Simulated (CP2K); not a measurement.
# Single-point calculation of Cd$_{3}$HgTe$_{4}$

- system: Cd$_{3}$HgTe$_{4}$ (8 atoms in the cell)
- method: DFT, PBE, Gaussian and plane waves, basis SZV-MOLOPT-SR-GTH, GTH potentials (CP2K 2026.2)

The structure was built on a prototype by a generator; it need not be a known phase. The geometry comes from this level: r2SCAN (a point of a series of volumes). It belongs to a series of runs on one base structure; here: volume +12%.

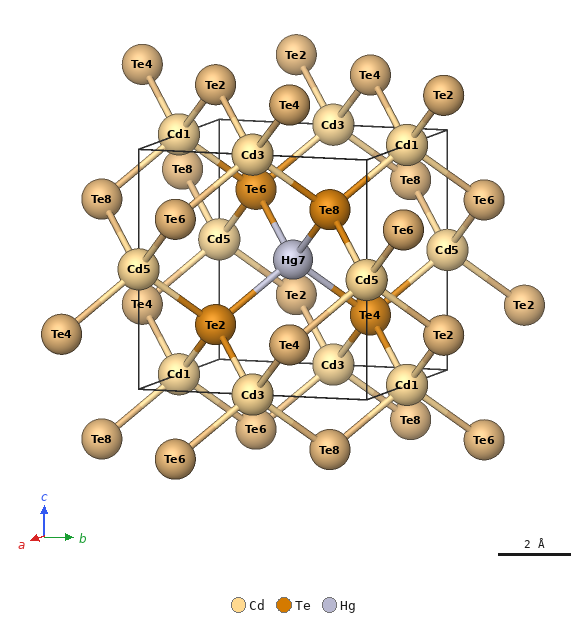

**Figure 1.** The structure (ball-and-stick view of the cell of the calculation, seen slightly off an axis; neighbours outside the cell are drawn fainter; atoms are numbered from 1 in the order of the input). An atom can appear more than once, as a periodic image. Near neighbours in the periodic cell (some may lie outside the picture): Cd has 4 Te at 2.95 Å; Te has 3 Cd at 2.95 Å and 1 Hg at 2.96 Å; Hg has 4 Te at 2.96 Å.

### Input file
```
&GLOBAL
 PROJECT run
 RUN_TYPE ENERGY_FORCE
 PRINT_LEVEL LOW
&END GLOBAL
&FORCE_EVAL
 METHOD QS
 STRESS_TENSOR ANALYTICAL
 &DFT
  BASIS_SET_FILE_NAME BASIS_MOLOPT
  POTENTIAL_FILE_NAME GTH_POTENTIALS
  &QS
   EXTRAPOLATION USE_GUESS
  &END QS
  &MGRID
   CUTOFF 350
   REL_CUTOFF 50
  &END MGRID
  &XC
   &XC_FUNCTIONAL PBE
   &END XC_FUNCTIONAL
  &END XC
  &KPOINTS
   SCHEME MONKHORST-PACK 5 5 5
   SYMMETRY F
   FULL_GRID F
  &END KPOINTS
  &SCF
   ADDED_MOS 14
   EPS_SCF 1e-6
   MAX_SCF 80
   &DIAGONALIZATION
   &END DIAGONALIZATION
   &MIXING
    METHOD BROYDEN_MIXING
    ALPHA 0.3
   &END MIXING
   &SMEAR
    METHOD FERMI_DIRAC
    ELECTRONIC_TEMPERATURE [K] 232
   &END SMEAR
   &PRINT
    &ITERATION_INFO
    &END ITERATION_INFO
   &END PRINT
  &END SCF
 &END DFT
 &SUBSYS
  &CELL
   A 6.81399017 0.00000000 0.00000000
   B 0.00000000 6.81399017 0.00000000
   C -0.00000000 -0.00000000 6.81399017
  &END CELL
  &COORD
   SCALED
   Cd 0.50000000 0.00000000 0.00000000
   Te 0.75067530 0.24932470 0.24932470
   Cd -0.00000000 0.50000000 0.00000000
   Te 0.24932470 0.75067530 0.24932470
   Cd -0.00000000 0.00000000 0.50000000
   Te 0.24932470 0.24932470 0.75067530
   Hg 0.50000000 0.50000000 0.50000000
   Te 0.75067530 0.75067530 0.75067530
  &END COORD
  &KIND Cd
   BASIS_SET SZV-MOLOPT-SR-GTH
   POTENTIAL GTH-PBE
  &END KIND
  &KIND Te
   BASIS_SET SZV-MOLOPT-SR-GTH
   POTENTIAL GTH-PBE
  &END KIND
  &KIND Hg
   BASIS_SET SZV-MOLOPT-SR-GTH
   POTENTIAL GTH-PBE
  &END KIND
 &END SUBSYS
 &PRINT
  &STRESS_TENSOR
  &END STRESS_TENSOR
  &FORCES
  &END FORCES
 &END PRINT
&END FORCE_EVAL
```

Machine: 2 threads of Arm Neoverse V2, 24 GiB of memory available, shared host.

Command:
```bash
cp2k.psmp -i run.inp
```

### Output
```
r_c8wq

 CP2K| version string:                                       CP2K version 2026.2
 CP2K|            -lib tblite libvori libbqb
 CP2K| Input file name                                                   run.inp

 GLOBAL| Force Environment number                                              1
 GLOBAL| Cholesky decomposition library                                ScaLAPACK
 GLOBAL| Direct generalized diagonalization requested                          F
 GLOBAL| Matrix multiplication library                                 ScaLAPACK

 GENERATE|  Preliminary Number of Bonds generated:                             0
 GENERATE|  Achieved consistency in connectivity generation.

 *******************************************************************************
 *******************************************************************************
 **                                                                           **
 **     #####                         ##              ##                      **
 **    ##   ##            ##          ##              ##                      **
 **   ##     ##                       ##            ######                    **
 **   ##     ##  ##   ##  ##   #####  ##  ##   ####   ##    #####    #####    **
 **   ##     ##  ##   ##  ##  ##      ## ##   ##      ##   ##   ##  ##   ##   **
 **   ##  ## ##  ##   ##  ##  ##      ####     ###    ##   ######   ######    **
 **    ##  ###   ##   ##  ##  ##      ## ##      ##   ##   ##       ##        **
 **     #######   #####   ##   #####  ##  ##  ####    ##    #####   ##        **
 **           ##                                                    ##        **
 **                                                                           **
 **                                                ... make the atoms dance   **
 **                                                                           **
 **                      J. Chem. Phys. 152, 194103 (2020)                    **
 **                                                                           **
 *******************************************************************************

 TOTAL NUMBERS AND MAXIMUM NUMBERS

  Total number of            - Atomic kinds:                                   3
                             - Atoms:                                          8
                             - Shell sets:                                     8
                             - Shells:                                        20
                             - Primitive Cartesian functions:                 41
                             - Cartesian basis functions:                     56
                             - Spherical basis functions:                     52

  Maximum angular momentum of- Orbital basis functions:                        2
                             - Local part of the GTH pseudopotential:          0
                             - Non-local part of the GTH pseudopotential:      4

 SCF PARAMETERS         Density guess:                                    ATOMIC
                        --------------------------------------------------------
                        max_scf:                                              80
                        max_scf_history:                                       0
                        max_diis:                                              4
                        --------------------------------------------------------
                        eps_scf:                                        1.00E-06
                        eps_scf_history:                                0.00E+00
                        eps_diis:                                       1.00E-01
                        eps_eigval:                                     1.00E-05
                        --------------------------------------------------------
                        level_shift [a.u.]:                             0.000000
                        added MOs                                        14    0
                        --------------------------------------------------------
                        Mixing method:                            BROYDEN_MIXING
                                                charge density mixing in g-space
                        --------------------------------------------------------
                        Smear method:                                FERMI_DIRAC
                        Electronic temperature [K]:                        232.0
                        Electronic temperature [a.u.]:                  7.35E-04
                        Accuracy threshold:                             1.00E-10
                        --------------------------------------------------------
                        No outer SCF

 Extrapolation method: initial_guess

 Number of electrons:                                                         72
 Number of occupied orbitals:                                                 36
 Number of molecular orbitals:                                                50

 Number of orbital functions:                                                 52
 Number of independent orbital functions:                                     52

 SCF WAVEFUNCTION OPTIMIZATION

  ------------------------------------------------------------------------------
     1 NoMix/Diag. 0.30E+00    0.4     1.29857673      -212.0119287428 -2.12E+02
     2 Broy./Diag. 0.30E+00    0.4     0.02242696      -212.8922336649 -8.80E-01
     3 Broy./Diag. 0.30E+00    0.4     0.04183880      -212.2305198497  6.62E-01
     4 Broy./Diag. 0.30E+00    0.4     0.01057569      -212.0987293303  1.32E-01
     5 Broy./Diag. 0.30E+00    0.4     0.00206622      -212.0420132125  5.67E-02
     6 Broy./Diag. 0.30E+00    0.4     0.00065943      -212.0241231385  1.79E-02
     7 Broy./Diag. 0.30E+00    0.4     0.00010742      -212.0243378929 -2.15E-04
     8 Broy./Diag. 0.30E+00    0.4     0.00013691      -212.0251039253 -7.66E-04
     9 Broy./Diag. 0.30E+00    0.4     0.00001476      -212.0252271921 -1.23E-04
    10 Broy./Diag. 0.30E+00    0.4     0.00000735      -212.0253008952 -7.37E-05
    11 Broy./Diag. 0.30E+00    0.4     0.00000317      -212.0252843502  1.65E-05
    12 Broy./Diag. 0.30E+00    0.4     0.00000033      -212.0252796966  4.65E-06

  *** SCF run converged in    12 steps ***

  Electronic density on regular grids:        -71.9999999957        0.0000000043
  Core density on regular grids:               71.9999999877       -0.0000000123
  Total charge density on r-space grids:       -0.0000000080
  Total charge density g-space grids:          -0.0000000080

  Overlap energy of the core charge distribution:               0.00000000065208
  Self energy of the core charge distribution:               -363.48503695944652
  Core Hamiltonian energy:                                    109.07412325383683
  Hartree energy:                                              75.43282788714841
  Exchange-correlation energy:                                -33.04719032698399
  Electronic entropic energy:                                  -0.00000355174170
  Fermi energy:                                                 0.08350261453356

  Total energy:                                              -212.02527969658158
  Total energy (extrapolated to T->0):                       -212.02527792071072

 ENERGY| Total FORCE_EVAL ( QS ) energy [hartree]           -212.025266678384469

 FORCES| Atomic forces [hartree/bohr]
 FORCES|   Atom     x               y               z               |f|
 FORCES|      1  2.08402426E-09  2.23213236E-09  2.28248371E-09   3.81251936E-09
 FORCES|      2 -1.47680139E-04  1.47683401E-04  1.47685949E-04   2.55794742E-04
 FORCES|      3  2.37226281E-09  2.28948396E-09  2.32894947E-09   4.03650508E-09
 FORCES|      4  1.47679990E-04 -1.47683359E-04  1.47685829E-04   2.55794562E-04
 FORCES|      5  2.35672265E-09  2.24673353E-09  2.16307803E-09   3.90907403E-09
 FORCES|      6  1.47680068E-04  1.47683372E-04 -1.47685932E-04   2.55794674E-04
 FORCES|      7  1.18497315E-09  8.16383426E-10  1.01387573E-09   1.76028045E-09
 FORCES|      8 -1.47680549E-04 -1.47683630E-04 -1.47686266E-04   2.55795293E-04
 FORCES| Sum     7.36844610E-09  7.36895786E-09  7.36865138E-09
 FORCES| Total atomic force                                       1.27629370E-08

 STRESS| Analytical stress tensor [bar]
 STRESS|                        x                   y                   z
 STRESS|      x       -1.09283898814E+04   3.41349360994E-04   4.63937811298E-04
 STRESS|      y        3.41349360994E-04  -1.09283866040E+04   2.26637916236E-04
 STRESS|      z        4.63937811298E-04   2.26637916236E-04  -1.09283831663E+04
 STRESS| 1/3 Trace                                            -1.09283865505E+04
 STRESS| Determinant                                          -1.30517319062E+12

 STRESS| Eigenvectors and eigenvalues of the analytical stress tensor [bar]
 STRESS|                        1                   2                   3
 STRESS| Eigenvalues  -1.09283899450E+04  -1.09283865902E+04  -1.09283831164E+04
 STRESS|      x           0.993169593258      0.091939431793      0.071842187530
 STRESS|      y          -0.097080348587      0.992691916288      0.071680996468
 STRESS|      z          -0.064726848724     -0.078165850716      0.994836938818
```

### Summary

```json
{"quantity": "outcome", "value": "converged"}
{"quantity": "space group (tolerance 0.01 Å)", "value": "P-43m (215)"}
{"quantity": "free energy", "value": "−5769.5014 eV"}
{"quantity": "pressure", "value": "−1.09 GPa"}
{"quantity": "largest force (length of the vector)", "value": "0.013 eV/Å"}
{"quantity": "wall time", "value": "6 s (CPU time 11 s)"}
{"quantity": "peak memory", "value": "0.43 GiB"}
```

### Notes

Spin–orbit coupling is left out, which matters for Hg.
